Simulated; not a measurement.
**Single-point calculation, with input and output: PaCl$_{4}$ (part 1 of 2)**

System: PaCl$_{4}$ (10 atoms in the cell).
Method: DFT PBE+U+J, scalar-relativistic, plane waves, PAW, U = 3 eV, J = 0.9 eV on Pa atom 1 f; U = 3 eV, J = 0.9 eV on Pa atom 2 f, spin-polarised.

The structure was built on a prototype by a generator; it need not be a known phase. It belongs to a series of runs on one base structure; here: natural orbitals of the symmetric run, filled by rank. Figures and captions count atoms from 1; the log counts them from 0 in places.

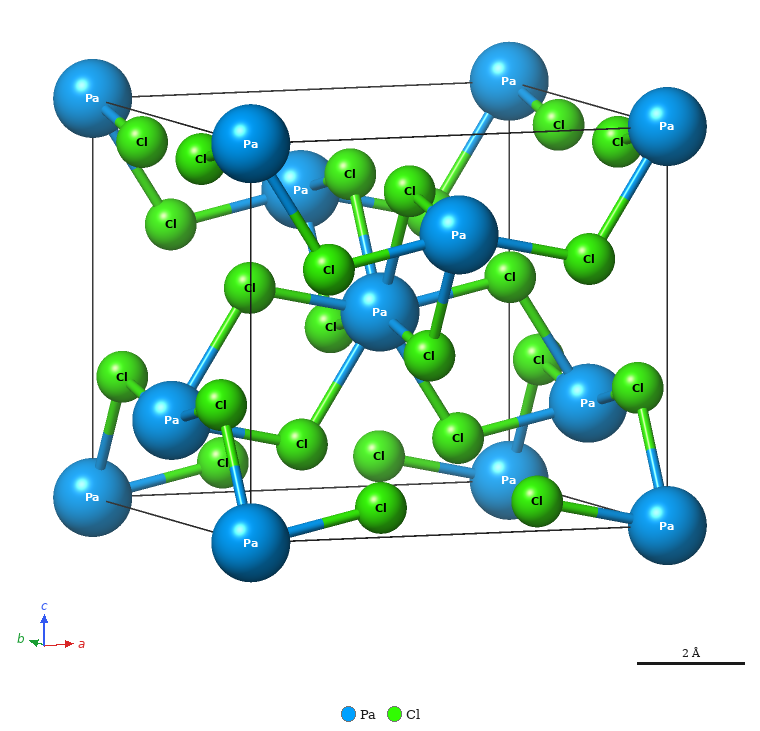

*The input geometry (ball-and-stick view of the cell 2 times as large as that of the calculation, set on its symmetry axes, seen slightly off an axis).*

## Results in brief

```json
{"quantity": "outcome", "value": "converged"}
{"quantity": "space group (tolerance 0.01 Å)", "value": "I4₁/amd (141)"}
{"quantity": "electrons treated", "value": "82"}
{"quantity": "free energy", "value": "−35948.7699 eV"}
{"quantity": "Fermi energy", "value": "6.409 eV"}
{"quantity": "gap on the k-point mesh", "value": "1.49 eV"}
{"quantity": "net moment of the cell", "value": "2.00 μB"}
{"quantity": "integrated absolute moment", "value": "2.28 μB"}
{"quantity": "pressure", "value": "2.72 GPa"}
{"quantity": "largest force (length of the vector)", "value": "0.137 eV/Å"}
{"quantity": "hardware", "value": "8 threads of Arm Neoverse V1, 24 GiB of memory available, shared host"}
{"quantity": "wall time", "value": "14 s (CPU time 95 s)"}
{"quantity": "peak memory", "value": "1.3 GiB"}
```

## Remarks

Spin–orbit coupling is left out, which matters for Pa.

## Input file
```yaml
crystal:
  lattice:
    - [-4.1759607593, 4.1759607593, 3.7629923494]
    - [4.1759607593, -4.1759607593, 3.7629923494]
    - [4.1759607593, 4.1759607593, -3.7629923494]
  atoms:
    - { symbol: Pa, position: [0.0, 0.0, 0.0], spin: 1.0 }
    - { symbol: Pa, position: [0.75, 0.25, 0.5], spin: 1.0 }
    - { symbol: Cl, position: [0.2386, 0.9261, 0.3125] }
    - { symbol: Cl, position: [0.6136, 0.9261, 0.6875] }
    - { symbol: Cl, position: [0.6761, 0.8636, 0.1875] }
    - { symbol: Cl, position: [0.6761, 0.4886, 0.8125] }
    - { symbol: Cl, position: [0.1364, 0.3239, 0.8125] }
    - { symbol: Cl, position: [0.5114, 0.3239, 0.1875] }
    - { symbol: Cl, position: [0.0739, 0.3864, 0.3125] }
    - { symbol: Cl, position: [0.0739, 0.7614, 0.6875] }
basis:
  ecutwfc: 420
  ecutrho_ratio: 4
kpoints:
  mp_grid: { grid: [4, 4, 4] }
hamiltonian:
  xc: pbe
  hubbard:
    sites:
      - { site: 0, l: f, u: 3.0, j: 0.9, starting_ns: [{ spin: up, occupation_matrix: s0up }, { spin: down, occupation_matrix: s0down }] }
      - { site: 1, l: f, u: 3.0, j: 0.9, starting_ns: [{ spin: up, occupation_matrix: s1up }, { spin: down, occupation_matrix: s1down }] }
    occupation_matrices:
      s0up:
        matrix:
          - [0.02, 0.0, 0.0, 0.0, 0.0, 0.0, 0.0]
          - [0.0, 0.02, 0.0, 0.0, 0.0, 0.0, 0.0]
          - [0.0, 0.0, 0.02, 0.0, 0.0, 0.0, 0.0]
          - [0.0, 0.0, 0.0, 0.02, 0.0, 0.0, 0.0]
          - [0.0, 0.0, 0.0, 0.0, 0.97, 0.0, 0.0]
          - [0.0, 0.0, 0.0, 0.0, 0.0, 0.02, 0.0]
          - [0.0, 0.0, 0.0, 0.0, 0.0, 0.0, 0.02]
      s0down:
        matrix:
          - [0.02, 0.0, 0.0, 0.0, 0.0, 0.0, 0.0]
          - [0.0, 0.02, 0.0, 0.0, 0.0, 0.0, 0.0]
          - [0.0, 0.0, 0.02, 0.0, 0.0, 0.0, 0.0]
          - [0.0, 0.0, 0.0, 0.02, 0.0, 0.0, 0.0]
          - [0.0, 0.0, 0.0, 0.0, 0.02, 0.0, 0.0]
          - [0.0, 0.0, 0.0, 0.0, 0.0, 0.02, 0.0]
          - [0.0, 0.0, 0.0, 0.0, 0.0, 0.0, 0.02]
      s1up:
        matrix:
          - [0.02, 0.0, 0.0, 0.0, 0.0, 0.0, 0.0]
          - [0.0, 0.02, 0.0, 0.0, 0.0, 0.0, 0.0]
          - [0.0, 0.0, 0.02, 0.0, 0.0, 0.0, 0.0]
          - [0.0, 0.0, 0.0, 0.02, 0.0, 0.0, 0.0]
          - [0.0, 0.0, 0.0, 0.0, 0.97, 0.0, 0.0]
          - [0.0, 0.0, 0.0, 0.0, 0.0, 0.02, 0.0]
          - [0.0, 0.0, 0.0, 0.0, 0.0, 0.0, 0.02]
      s1down:
        matrix:
          - [0.02, 0.0, 0.0, 0.0, 0.0, 0.0, 0.0]
          - [0.0, 0.02, 0.0, 0.0, 0.0, 0.0, 0.0]
          - [0.0, 0.0, 0.02, 0.0, 0.0, 0.0, 0.0]
          - [0.0, 0.0, 0.0, 0.02, 0.0, 0.0, 0.0]
          - [0.0, 0.0, 0.0, 0.0, 0.02, 0.0, 0.0]
          - [0.0, 0.0, 0.0, 0.0, 0.0, 0.02, 0.0]
          - [0.0, 0.0, 0.0, 0.0, 0.0, 0.0, 0.02]
    ns_hold: { iters: 10 }
scf:
  occupations: { method: gaussian, width: 0.05 }
  lower_state_search: "off"
  max_iter: 150
output:
  forces: true
  stress: true
  eigenvalues: true
  populations: true
  hubbard: { sites: [{ site: 0, l: f }, { site: 1, l: f }] }
  write_density: true
  write_potential: true
  elf: true
  volumetric_format: npy
magnetization:
  spin_polarized: true
```

Launched with:
```bash
dft run input.yaml --threads 8 --pin off --max-ram 12288MiB --backend cpu --events-out ev --progress --plain --runs-dir out
```

## Output
```
Pa: projections on atomic orbitals take those of the free atom [Xe 4f14 5d10] 5f2 6s2 6p6 6d1 7s2, of charge +0.00 (hamiltonian.pseudopotentials.projection_atoms); the dataset's partial waves leave at most 6.5e-5 of an orbital's norm unspanned inside its sphere
Cl: projections on atomic orbitals take those of the free atom [Ne] 3s2 3p5, of charge +0.00 (hamiltonian.pseudopotentials.projection_atoms); the dataset's partial waves leave at most 2.1e-7 of an orbital's norm unspanned inside its sphere
band count auto-derived: 59, from the close of a first SCF at 52 (N_el = 82.0; filled up to band 41; 52 by the electrons, moments and atoms)
Engine: dft, aarch64-unknown-linux-gnu
Pseudopotentials: kind: paw
Pseudopotential: Pa, paw, valence charge 13, recommended cutoff 420 eV (normal), Pa.paw
Pseudopotential: Cl, paw, valence charge 7, recommended cutoff 420 eV (normal), Cl.paw
Functional definition: PBE
  parameter kappa = 0.804
  parameter beta = 0.06672455060314922
  exchange = pbe_x(kappa = kappa, mu = beta*pi^2/3)
  correlation = pbe_c(beta = beta)
Crystal: 10 atoms, lattice volume = 262.486 Å³
Basis set: ecut = 420 eV, 5105 PW (Γ), exchange–correlation on 96×96×96 points (8 copies of the dense FFT grid, shifted against one another)
Bands: 52, of which v1, the nominal top of the filled ones, is band 41 counted from 1 (40 counted from 0)
Symmetry: 16 space group operations
Space group: I41/amd (ITA 141), of the structure as read, at distance tolerance 6.4e-5 Å
Magnetic group: BNS 141.551 (UNI 1211), of the structure as read, at distance tolerance 6.4e-5 Å
k-points: 13 of 64
Non-local potential: Pa, projectors of the file, l = 0: 3, l = 1: 2, l = 2: 2, l = 3: 3
Non-local potential: Cl, projectors of the file, l = 0: 2, l = 1: 2, l = 2: 2
PAW form: soft (Blöchl's): semilocal exchange-correlation on the pseudo side does not see the compensation charge
PAW one-centre angular grid: Pa, 590 points (default); XC on 64 Gauss nodes
PAW one-centre angular grid: Cl, 110 points (default); XC on 64 Gauss nodes
Initial density: superposition of atomic densities (chi_scale 0.1, normalization cell, long waves kept (reshape's long-wave potential 0.02 eV rms))
Starting moments: Σ|m| = 2 μB on 2 of 10 sites
Initial wavefunctions: pseudopotential atomic-orbital guess
Functional: x = pbe(κ = 0.804, μ = 0.2195149727645171), c = pbe(β = 0.06672455060314922)
SCF iter   1: F=—  HF=-35950.561848 eV  |F-HF|=—  |Δ(HF+E_count)|=         —  Δρ=3.58e-2 (↑3.58e-2 ↓1.91e-2)  dr2=1.47e1  dr2_m=6.64e-1  M=2.000 μB ∫|m|=2.481 μB  β_m=1.00  ethr=3.10e-3  ⟨swp⟩=4.8  Hψ=4856  notcnv=0
preconditioner: auto → Resta (q_TF=auto, 2.247 Å⁻¹)  ε∞=6.3  [insulator: Δε(μ)=0.898 eV  Ē_g=8.768 eV  σ=0.050 eV  W_gap=1.00  n_scr=46 (ndim 8)  ℏωp=20.2 eV  f_vac=0.013  D(μ)=0.00/eV (n_scr^D=0)  ε∞_Penn≈6.3]
spin=Collinear: Resta preconditioning applied to the charge; magnetization (m = ρ↑ − ρ↓) channel mixes plain (no charge-response kernel on spin).
SCF iter   2: F=—  HF=-35948.958150 eV  |F-HF|=—  |Δ(HF+E_count)|=    1.60e0  Δρ=1.33e-2 (↑1.33e-2 ↓1.04e-2)  dr2=2.48e0  dr2_m=1.72e-2  M=2.000 μB ∫|m|=2.337 μB  β_m=1.00  ethr=3.10e-3  ⟨swp⟩=3.0  Hψ=3085  notcnv=0  defer=98
SCF iter   3: F=—  HF=-35948.676788 eV  |F-HF|=—  |Δ(HF+E_count)|=   2.81e-1  Δρ=7.36e-3 (↑7.36e-3 ↓6.11e-3)  dr2=6.17e-1  dr2_m=2.31e-3  M=2.000 μB ∫|m|=2.312 μB  β_m=1.00  ethr=3.02e-3  ⟨swp⟩=2.8  Hψ=1914  notcnv=0  defer=98
SCF iter   4: F=—  HF=-35948.647114 eV  |F-HF|=—  |Δ(HF+E_count)|=   2.97e-2  Δρ=2.64e-3 (↑2.64e-3 ↓2.44e-3)  dr2=9.00e-2  dr2_m=1.00e-4  M=2.000 μB ∫|m|=2.284 μB  β_m=0.30  ethr=7.52e-4  ⟨swp⟩=2.8  Hψ=2180  notcnv=0  defer=100
SCF iter   5: F=—  HF=-35948.684319 eV  |F-HF|=—  |Δ(HF+E_count)|=   3.72e-2  Δρ=1.17e-3 (↑1.17e-3 ↓1.02e-3)  dr2=2.10e-2  dr2_m=1.53e-4  M=2.000 μB ∫|m|=2.299 μB  β_m=1.00  ethr=1.10e-4  ⟨swp⟩=3.4  Hψ=2626  notcnv=0  defer=110
SCF iter   6: F=—  HF=-35948.703373 eV  |F-HF|=—  |Δ(HF+E_count)|=   1.91e-2  Δρ=7.70e-4 (↑7.70e-4 ↓6.61e-4)  dr2=7.45e-3  dr2_m=4.07e-5  M=2.000 μB ∫|m|=2.298 μB  β_m=1.00  ethr=2.56e-5  ⟨swp⟩=1.5  Hψ=1380  notcnv=0  defer=110
SCF iter   7: F=—  HF=-35948.714077 eV  |F-HF|=—  |Δ(HF+E_count)|=   1.07e-2  Δρ=3.70e-4 (↑3.70e-4 ↓3.38e-4)  dr2=1.83e-3  dr2_m=2.92e-6  M=2.000 μB ∫|m|=2.293 μB  β_m=0.30  ethr=9.09e-6  ⟨swp⟩=2.1  Hψ=2383  notcnv=0  defer=110
SCF iter   8: F=—  HF=-35948.718742 eV  |F-HF|=—  |Δ(HF+E_count)|=   4.67e-3  Δρ=1.30e-4 (↑1.27e-4 ↓1.30e-4)  dr2=2.23e-4  dr2_m=3.31e-6  M=2.000 μB ∫|m|=2.295 μB  β_m=1.00  ethr=2.23e-6  ⟨swp⟩=2.0  Hψ=1857  notcnv=0  defer=110
SCF iter   9: F=—  HF=-35948.721029 eV  |F-HF|=—  |Δ(HF+E_count)|=   2.29e-3  Δρ=7.33e-5 (↑7.33e-5 ↓4.96e-5)  dr2=5.28e-5  dr2_m=9.84e-7  M=2.000 μB ∫|m|=2.296 μB  β_m=1.00  ethr=2.73e-7  ⟨swp⟩=2.0  Hψ=2200  notcnv=0  defer=110
SCF iter  10: F=—  HF=-35948.721972 eV  |F-HF|=—  |Δ(HF+E_count)|=   9.43e-4  Δρ=1.70e-5 (↑1.24e-5 ↓1.70e-5)  dr2=2.78e-6  dr2_m=9.21e-8  M=2.000 μB ∫|m|=2.296 μB  β_m=0.30  ethr=6.44e-8  ⟨swp⟩=2.0  Hψ=2362  notcnv=0  defer=110
Mixer restart at iter 10: flushing history
spin-set hold released at iteration 10 (settled: charge residual and site-moment steps within their bounds): the magnetisation degrees of freedom join the quasi-Newton model from the next iteration; the mixer history was flushed
SCF iter  11: F=—  HF=-35948.722536 eV  |F-HF|=—  |Δ(HF+E_count)|=   5.65e-4  Δρ=1.38e-5 (↑1.29e-5 ↓1.38e-5)  dr2=1.17e-6  dr2_m=2.37e-7  M=2.000 μB ∫|m|=2.296 μB  β_m=0.30  ethr=3.38e-9  ⟨swp⟩=2.5  Hψ=2304  notcnv=0  defer=110
Mixer restart at iter 11: flushing history
SCF iter  12: F=—  HF=-35948.739353 eV  |F-HF|=—  |Δ(HF+E_count)|=         —  Δρ=1.05e-4 (↑1.05e-4 ↓4.64e-5)  dr2=1.26e-4  dr2_m=2.43e-6  M=2.000 μB ∫|m|=2.299 μB  β_m=0.30  ethr=1.43e-9  ⟨swp⟩=3.0  Hψ=2892  notcnv=0  defer=110
SCF iter  13: F=—  HF=-35948.754419 eV  |F-HF|=—  |Δ(HF+E_count)|=   1.51e-2  Δρ=1.75e-4 (↑1.75e-4 ↓8.10e-5)  dr2=3.59e-4  dr2_m=6.00e-6  M=2.000 μB ∫|m|=2.303 μB  β_m=0.65  ethr=1.43e-9  ⟨swp⟩=3.2  Hψ=3200  notcnv=0  defer=110
SCF iter  14: F=—  HF=-35948.769911 eV  |F-HF|=—  |Δ(HF+E_count)|=   1.55e-2  Δρ=7.70e-5 (↑6.60e-5 ↓7.70e-5)  dr2=4.77e-5  dr2_m=1.82e-6  M=2.000 μB ∫|m|=2.313 μB  β_m=0.64  ethr=1.43e-9  ⟨swp⟩=4.0  Hψ=4828  notcnv=0  defer=111
SCF iter  15: F=—  HF=-35948.769898 eV  |F-HF|=—  |Δ(HF+E_count)|=   1.31e-5  Δρ=3.20e-5 (↑3.20e-5 ↓2.23e-5)  dr2=7.01e-6  dr2_m=7.58e-7  M=2.000 μB ∫|m|=2.314 μB  β_m=0.79  ethr=1.43e-9  ⟨swp⟩=3.2  Hψ=2967  notcnv=0  defer=109
SCF iter  16: F=—  HF=-35948.769899 eV  |F-HF|=—  |Δ(HF+E_count)|=   1.24e-6  Δρ=8.94e-6 (↑7.85e-6 ↓8.94e-6)  dr2=6.76e-7  dr2_m=6.92e-8  M=2.000 μB ∫|m|=2.315 μB  β_m=0.89  ethr=1.43e-9  ⟨swp⟩=2.0  Hψ=2309  notcnv=0  defer=109
SCF iter  17: F=-35948.769900 eV  HF=-35948.769900 eV  |F-HF|=1.51e-8  |Δ(HF+E_count)|=   1.51e-7  Δρ=1.75e-6 (↑1.75e-6 ↓1.59e-6)  dr2=5.67e-8  dr2_m=2.23e-9  M=2.000 μB ∫|m|=2.315 μB  ethr=1.22e-10  ⟨swp⟩=11.2  Hψ=6688  notcnv=0
SCF 1, on 52 bands, converged in 17 iterations: F = -35948.769900 eV; the run's SCF on all bands comes behind
  greatest PAW one-centre occupation: 0.985 electrons in one spin orbital (limit 2), on the Pa atom at site 1 (counted from 0), in its partial waves of l = 0
The result of the SCF on 52 bands, without a stress, told ahead of the SCF on all bands, whose result is the run's:
SCF converged after 17 iterations
Magnetization: 2.0000 μB (42.0000 up, 40.0000 down)
Absolute magnetization: 2.2761 μB (∫|ρ↑−ρ↓|, with the PAW one-centre terms)
Spin contamination: 0.0151 ħ² per cell (⟨S²⟩ above its minimum at these occupations)
Per-site moments (μB) at R_I (Å): [(0.9104887211164473, 1.1007875596886598), (0.9104887211164474, 1.1007875596886596), (-0.012957377235009343, 1.10078755968866), (-0.012957377235009242, 1.1007875596886598), (-0.012957377235009403, 1.1007875596886603), (-0.012957377235009388, 1.1007875596886596), (-0.0129573772350093, 1.1007875596886605), (-0.012957377235009278, 1.1007875596886596), (-0.012957377235009468, 1.10078755968866), (-0.0129573772350093, 1.10078755968866)]
Free energy (F): -35948.769900 eV
Harris-Foulkes:  -35948.769900 eV  (|F-HF|=1.51e-8)
Internal energy: -35948.769900 eV  (E = F + TS)
E sigma→0 (E₀):  -35948.769900 eV
Fermi energy:    6.409226 eV
--- Per-component energies (eV) ---
  E_band       = -304.932362
  E_kinetic    = 1782.107069
  E_local      = -3438.801141  (includes V_loc(G=0)·N_el)
  E_nonlocal   = 620.948533
  E_hartree    = 1123.415623
  E_xc         = -1323.477604
  E_vxc        = -1327.481770  (∫ρ·V_xc dr)
  E_hubbard    = 1.281214  (on-site DFT+U / exact-exchange correction)
  E_vhub       = -1.074455  (the Hubbard potential's part of the band-sum identity)
  E_paw        = -30202.875097  (= ΣΔE_a)
  E_vpaw       = -187.451386  (= ΣTr[D̂ρ^β])
  E_aug_tail   = 0.000732  (compensation charges beyond the density's cutoff)
  E_ewald      = -4511.369228
  E_smearing   = -0.000000  (= −TS)
  E_closure    = 0.000000  (closes the sum)
  Σ components = -35948.769900   (vs F -35948.769900, Δ=0.00e0)
--- DFT+U+J on-site energies (Liechtenstein; fll double counting; per corrected site; eV) ---
  site 0 (l=f): U=3.0000  J=0.9000  Tr N=1.7319  E_int=2.408667  E_dc=1.768060  E_U=0.640607
  site 1 (l=f): U=3.0000  J=0.9000  Tr N=1.7319  E_int=2.408667  E_dc=1.768060  E_U=0.640607
--- Specified on-site occupations, and those of the state reported ---
  electrons in the specified blocks: 2.4600 specified, 3.4637 found
  site 1 (l=f) ↑: largest change of an orbital's occupation 0.0888; electrons 1.0900 specified, 1.3798 found; spectral distance 0.1354
  site 0 (l=f) ↑: largest change of an orbital's occupation 0.0888; electrons 1.0900 specified, 1.3798 found; spectral distance 0.1354
  site 1 (l=f) ↓: largest change of an orbital's occupation 0.0622; electrons 0.1400 specified, 0.3521 found; spectral distance 0.1006
  site 0 (l=f) ↓: largest change of an orbital's occupation 0.0622; electrons 0.1400 specified, 0.3521 found; spectral distance 0.1006
--- Forces (eV/Å), atoms counted from 1 ---
  atom   1  Pa    -0.00000000    -0.00000000     0.00000000
  atom   2  Pa     0.00000000    -0.00000000     0.00000000
  atom   3  Cl     0.00000000     0.11201720    -0.07837173
  atom   4  Cl     0.00000000    -0.11201720    -0.07837173
  atom   5  Cl    -0.11201720     0.00000000    -0.07837173
  atom   6  Cl     0.11201720     0.00000000    -0.07837173
  atom   7  Cl    -0.00000000     0.11201720     0.07837173
  atom   8  Cl     0.00000000    -0.11201720     0.07837173
  atom   9  Cl     0.11201720    -0.00000000     0.07837173
  atom  10  Cl    -0.11201720     0.00000000     0.07837173
  max |Σ_I F_I| component: 4.34e-17 eV/Å
--- Band table (eV; the first three rows and the last of 26) ---
  k-point 0 ↑: bands = ["-36.2845", "-36.2784", "-13.3736", "-13.3736", "-13.0812", "-13.0030", "-13.0030", "-12.9438", "-9.7570", "-9.0676", "-9.0584", "-8.6062", "-8.6059", "-8.6059", "-8.2306", "-8.2306", "0.4303", "0.5071", "1.0555", "1.0555", "1.2576", "1.3615", "1.5047", "2.1237", "2.2478", "2.4484", "2.7302", "2.7302", "3.1433", "3.1433", "3.2463", "3.4519", "3.4519", "3.5091", "3.5091", "3.5849", "3.9103", "3.9103", "3.9903", "4.3489", "5.1836", "5.6642", "7.1654", "7.4410", "7.4410", "7.4994", "7.6680", "7.6680", "8.2070", "8.4400", "8.4400", "8.4510"]
  k-point 1 ↑: bands = ["-36.2837", "-36.2793", "-13.3634", "-13.3305", "-13.1461", "-13.0720", "-13.0158", "-12.8720", "-9.5419", "-9.0313", "-9.0030", "-8.6983", "-8.6815", "-8.5295", "-8.4688", "-8.2695", "0.6907", "0.8244", "1.1266", "1.2360", "1.4796", "1.6982", "1.7814", "1.8477", "1.9862", "2.4862", "2.6687", "2.8223", "2.8423", "2.8614", "3.1160", "3.1886", "3.3966", "3.4730", "3.4968", "3.4989", "3.5887", "3.7806", "3.8230", "4.2392", "5.2657", "5.5948", "7.2403", "7.3661", "7.4190", "7.5128", "7.5205", "7.6540", "8.2488", "8.3962", "8.4632", "8.4662"]
```
